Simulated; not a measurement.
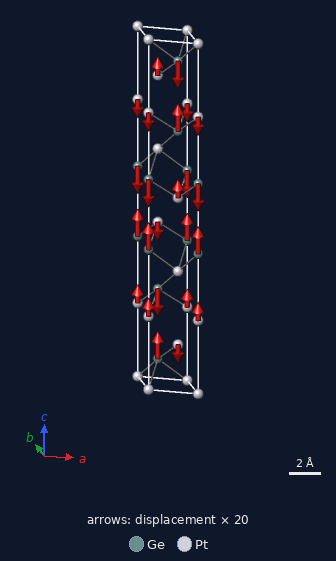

A relaxation of crystalline Ge2Pt3 (built on the tetradymite_166 type) (coarse preliminary run). The starting structure is drawn; red arrows show the displacements (the part carried along by the change of the cell is left out), 20 times their true length.

Style: ball-and-stick. Shown: the conventional cell (3 times the calculation's cell), slightly off an axis. Lengths and directions refer to the drawn axes.

Case: tetradymite type (R-3m, No. 166).

The calculation used DFT PBE, scalar-relativistic, plane waves, PAW.

Input
```yaml
crystal:
  lattice:
    - [1.7205146954, 0.9933396225, 7.9754583539]
    - [-1.7205146954, 0.9933396225, 7.9754583539]
    - [0.0, -1.986679245, 7.9754583539]
  atoms:
    - { symbol: Ge, position: [0.4, 0.4, 0.4] }
    - { symbol: Ge, position: [0.6, 0.6, 0.6] }
    - { symbol: Pt, position: [0.0, 0.0, 0.0] }
    - { symbol: Pt, position: [0.2095, 0.2095, 0.2095] }
    - { symbol: Pt, position: [0.7905, 0.7905, 0.7905] }
basis:
  ecutwfc: 420
kpoints:
  mp_grid: { grid: [6, 6, 6] }
hamiltonian:
  xc: pbe
scf:
  occupations: { method: gaussian, width: 0.1 }
  lower_state_search: "off"
output:
  forces: true
  stress: true
  eigenvalues: true
relax:
  adjacent_minimum: "off"
  f_tol: 0.04
  max_steps: 70
  cell: { stress_tol: 0.4 }
```

**Atoms of which element are displaced furthest, and by how much?**

Germanium: up to 0.095 Å, against 0.065 Å for platinum.

**What happened in the run?**

The largest moves relative to the cell, 0.095 Å, are those of Ge1 and Ge2. Ge2 goes along −c. By element the largest moves are Ge 0.095 Å, Pt 0.065 Å. Cell: a = b 3.441 → 4.070 Å (+18.3 %), c 23.926 → 17.402 Å (−27.3 %). Volume +1.7 %. Near-neighbour distances that change, for instance: Ge1–Pt3 2.548 → 2.664 Å, Ge1–Pt5 2.412 → 2.494 Å. Bond angles that change, for instance: Pt4–Ge2–Pt4 91.0° → 109.4°, Ge2–Pt4–Ge2 91.0° → 109.4°, Pt3–Ge2–Pt4 91.9° → 75.1°. The space group stays R-3m (No. 166). Over 11 accepted moves (13 points after the start) the energy falls by 0.650 eV per cell of the calculation. The largest force component goes from 1.4 to 0.033 eV/Å. Pressure: 12.28 GPa at the start and −0.33 GPa at the end. The SCF was repeated twice at an unchanged geometry on a basis and grid sized afresh for the cell, which shifted the energy by 60.3 meV per cell of the calculation at most.

The PBE cell relaxation behind this (5 atoms in its input) took 1.9 min (wall time) on one thread (processor not recorded). The program was a development build.
